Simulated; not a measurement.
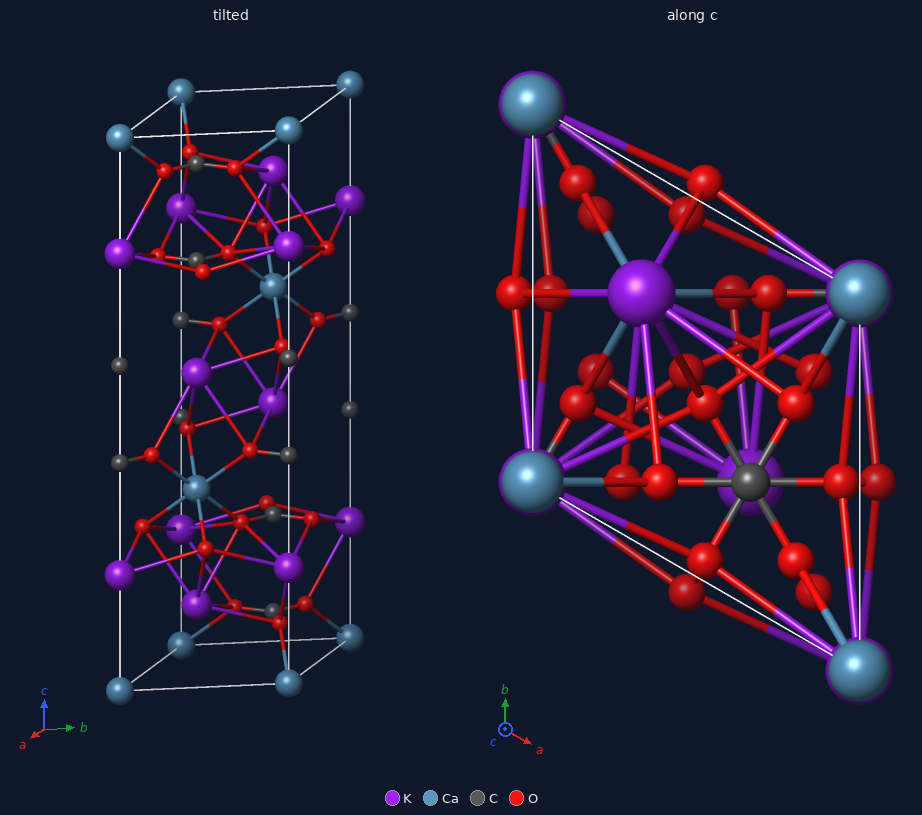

An orthographic ball-and-stick view of the structure, slightly off an axis and along the c axis. The conventional unit cell is outlined; an atom on or near a face, edge or corner is repeated at each equivalent position.

Unit-cell dimensions: a = 5.382 Å, b = 5.382 Å, c = 18.156 Å, α = 90.00°, β = 90.00°, γ = 120.00°.

The composition is K₂CaC₂O₆.

> Which Bravais lattice does it have?

Rhombohedral (trigonal R) lattice; the crystal system is trigonal.

> What does the coordination shell of Ca look like?

Each Ca has six O in a distorted octahedral arrangement at about 2.3 Å.

> To which atoms is each C bonded?

Each C has three O in a trigonal planar arrangement at about 1.3 Å.

> In how many dimensions do the bonds extend?

With all bonds counted the structure is a three-dimensional framework. Leaving out the bonds to Ca and K, what remains is separate CO3 groups.

It goes back to a structure as deposited in the Crystallography Open Database. Earlier steps of the study may have refined or changed the cell and positions. It was the input of a calculation with the program.

The run behind this (11 atoms in its input) took 12 s of wall time on one thread of Intel Xeon 6975P-C (Granite Rapids), with a peak memory of 1 GiB. Launch command: `dft run input.yaml --threads 1 --pin off --max-ram 3072MiB --backend cpu --events-out ev --progress --plain --runs-dir out`. The host was shared with other jobs. The program was a development build.
